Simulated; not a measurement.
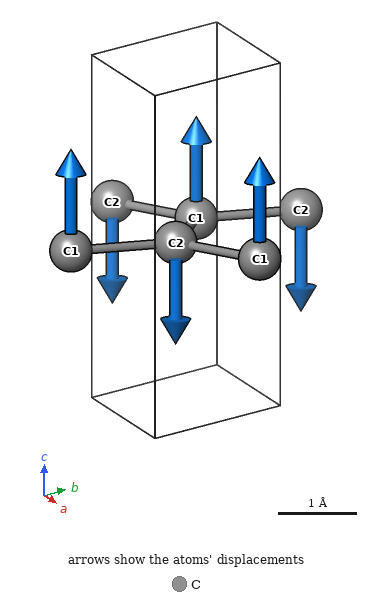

The lowest optical mode of solid C (a generated structure), space group P6/mmm (No. 191), at the zone centre. The blue arrows are the displacements of the atoms (eigenvector over the root of the mass), of arbitrary overall length and sign. The picture is a ball-and-stick view of the cell of the calculation, seen slightly off an axis.

Computed with DFT PBE, scalar-relativistic, plane waves, PAW.

Input
```yaml
crystal:
  lattice:
    - [2.4665073672, 0.0, 0.0]
    - [-1.2332536836, 2.1360580386, 0.0]
    - [0.0, 0.0, 4.5187044161]
  atoms:
    - { symbol: C, position: [0.3333333333, 0.6666666667, 0.5] }
    - { symbol: C, position: [0.6666666667, 0.3333333333, 0.5] }
basis:
  ecutwfc: 420
kpoints:
  mp_grid: { grid: [24, 24, 12] }
hamiltonian:
  xc: pbe
scf:
  occupations: { method: fermi_dirac, width: 0.15 }
output:
  eigenvalues: true
phonons:
  method: dfpt
  eigenvectors: true
```

Command:
```bash
dft run input.yaml --threads 1 --pin off --max-ram 2560MiB --backend cpu --events-out ev --progress --plain --runs-dir out
```

The frequencies depend somewhat on the k-mesh and the smearing.

### Is this crystal at a minimum with respect to the drawn distortion?

Yes: this softest mode has a real frequency, and so have all others here. That speaks for this wave vector alone: the rest of the zone isn't judged here. This is the B₁g mode at 108.1 meV, the lowest optical level, silent by symmetry (neither infrared- nor Raman-active). All motion is along c; atoms of one kind move against one another, with no net shift of their sublattice; the C–C bond lengths don't change to first order, so for these it is a bending, tilting or sliding motion.

Limits of the set-up: without a dispersion correction the spacing of layers or molecules that only dispersion holds together is unreliable.

Time and hardware: the PBE phonon run behind this took 83 s on one thread of Intel Xeon at 2.5 GHz (Skylake/Cascade Lake), with a peak memory of 0.84 GiB. The host was shared, so the time is rough. The program was a development build.
